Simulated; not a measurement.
Start from this file.

```
Th Mn Si
1.0
     4.05189    0.00000    0.00000
     0.00000    4.05189    0.00000
     0.00000    0.00000   10.77592
Th Mn Si
2 4 4
Direct
  0.00000 0.00000 0.00000
  0.50000 0.50000 0.50000
  0.00000 0.50000 0.25000
  0.50000 0.00000 0.25000
  0.50000 0.00000 0.75000
  0.00000 0.50000 0.75000
  0.00000 0.00000 0.37332
  0.50000 0.50000 0.12668
  0.50000 0.50000 0.87332
  0.00000 0.00000 0.62668
```

**What does this file describe?**

Chemical formula ThMn₂Si₂. Space group I4/mmm (No. 139), lattice body-centred tetragonal. The arrangement is known as ThCr₂Si₂ type. The cell comprises 2 formula units: 2 Th, 4 Mn, 4 Si. Neighbours within bonding distance: Th 8, Mn 4 and Si 8. Some metal-metal contacts may not be counted.

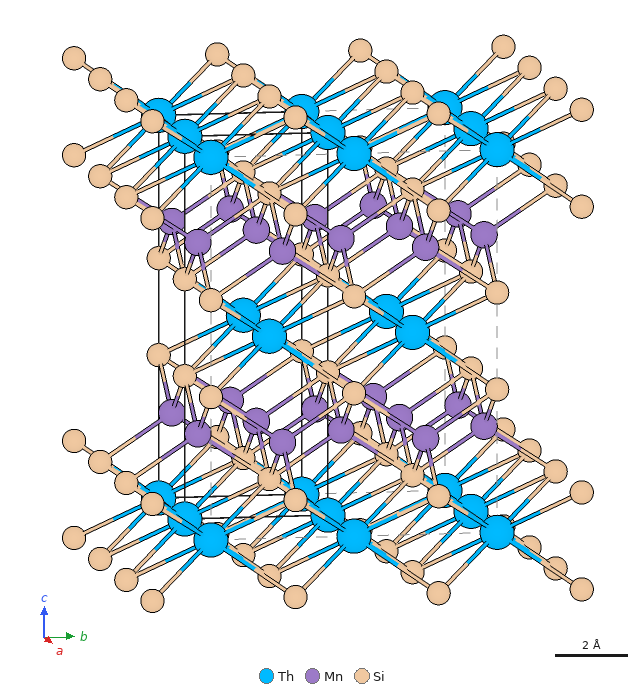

Crystal structure, ball-and-stick style, seen slightly off an axis. Solid lines give the conventional unit cell, repeated here 2×2×1 times. Some atoms of the next cells are drawn as well. Colours: thorium blue, manganese light purple, silicon light orange.

Origin of the cell: a structure type known for this compound. It was relaxed with the program, DFT PBEsol, scalar-relativistic, plane waves, PAW under a constraint or pressure on the cell, so some stress remains.

At this level of theory the cell isn't at rest (stretched, at -12 GPa), so its distances can differ from those at equilibrium, the more so the softer the solid.

Cost: the PBEsol fixed-volume relaxation behind this (5 atoms in its input) took 13 s on 8 threads of Intel Xeon Platinum 8375C (Ice Lake). Launch command: `dft run input.yaml --threads 8 --pin off --max-ram 12288MiB --backend cpu --events-out ev --progress --plain --runs-dir out`. The host was shared, and the program was a development build.
